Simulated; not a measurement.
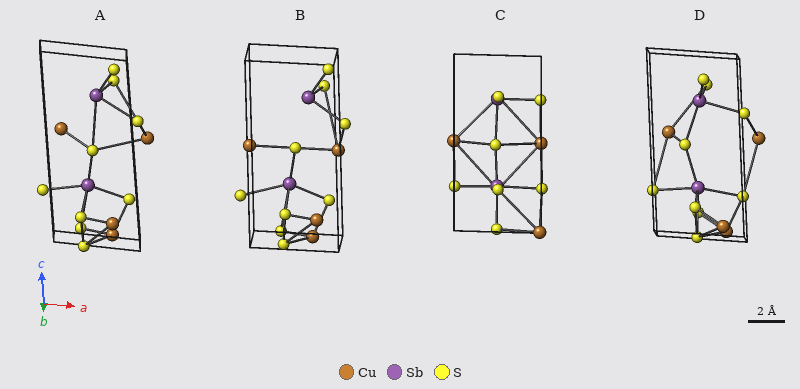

4 geometries from one relaxation of crystalline CuSbS₃ (built on the KZnF3-221 type type), in shuffled order. Style: ball-and-stick. Shown: the cell of the calculation, reduced to other axes, along the b axis. Lengths and directions refer to the drawn axes.

Case: shaken.

Theory: DFT, PBEsol, plane waves, PAW. Set-up: plane-wave cutoff 420 eV; k-point mesh 4 × 4 × 2; occupations fermi dirac; smearing width 0.05 eV; no spin polarisation; cell and atoms relaxed; force threshold 0.01 eV/Å; at most 120 steps.

Question: Order the frames from highest to lowest energy.

Answer: C, D, A, B. They are steps 0, 11, 22, 63, at +875 meV per atom, +190 meV per atom, +33.0 meV per atom relative to the last. After 55 accepted moves (63 points after the start) the energy has fallen by 875 meV per atom. The largest force component goes from 1.9 to 0.0067 eV/Å. The pressure goes from 0.09 to 0.02 GPa. The line search rejected the trial steps at points 26, 39, 45, 54, 57, 59 of the run, counted from 0. At 2 points the geometry stayed and the basis and grid were re-selected for the new cell (energy shift of 1.7 meV per atom at most each time). The atom that moves furthest relative to the cell is an S atom (2.35 Å along [3 −1 1]). By element the largest moves are S 2.35 Å, Cu 1.86 Å, Sb 1.53 Å. The drawn cell changes as follows: a 4.893 → 4.983 Å (+1.8 %), b 4.946 → 4.203 Å (−15.0 %), c 9.898 → 10.631 Å (+7.4 %), α 90.0° → 112.9°, β 91.6° → 93.9°, γ 91.2° → 95.6°; the volume changes by −15.3 %. Near-neighbour distances that change, for instance: Cu–S 7.689 → 2.451 Å, Cu–S 3.662 → 7.643 Å, Cu–S 3.545 → 6.836 Å, Cu–S 3.549 → 6.327 Å. New near contacts form, among them: Cu–S (7.69 → 2.45 Å), S–S (3.38 → 2.02 Å), S–Sb (5.34 → 2.76 Å), S–Sb (5.64 → 2.89 Å). Near contacts open, among them: S–Sb (2.40 → 3.49 Å), S–Sb (2.59 → 3.51 Å). Bond angles that change, for instance: S–Sb–S 174.5° → 107.6°, Sb–S–Sb 174.5° → 107.6°, S–Sb–S 92.9° → 158.2°. The space group stays P1 (No. 1).

Time and hardware: the PBEsol relaxation behind this (10 atoms in its input) took 21 min of wall time on 2 threads of Arm Neoverse V1, with a peak memory of 0.61 GiB. Launch command: `dft run input.yaml --threads 2 --pin off --max-ram 2211MiB --backend cpu --events-out ev --progress --plain --runs-dir out`. The host was shared, so the time is rough. The program was a development build.
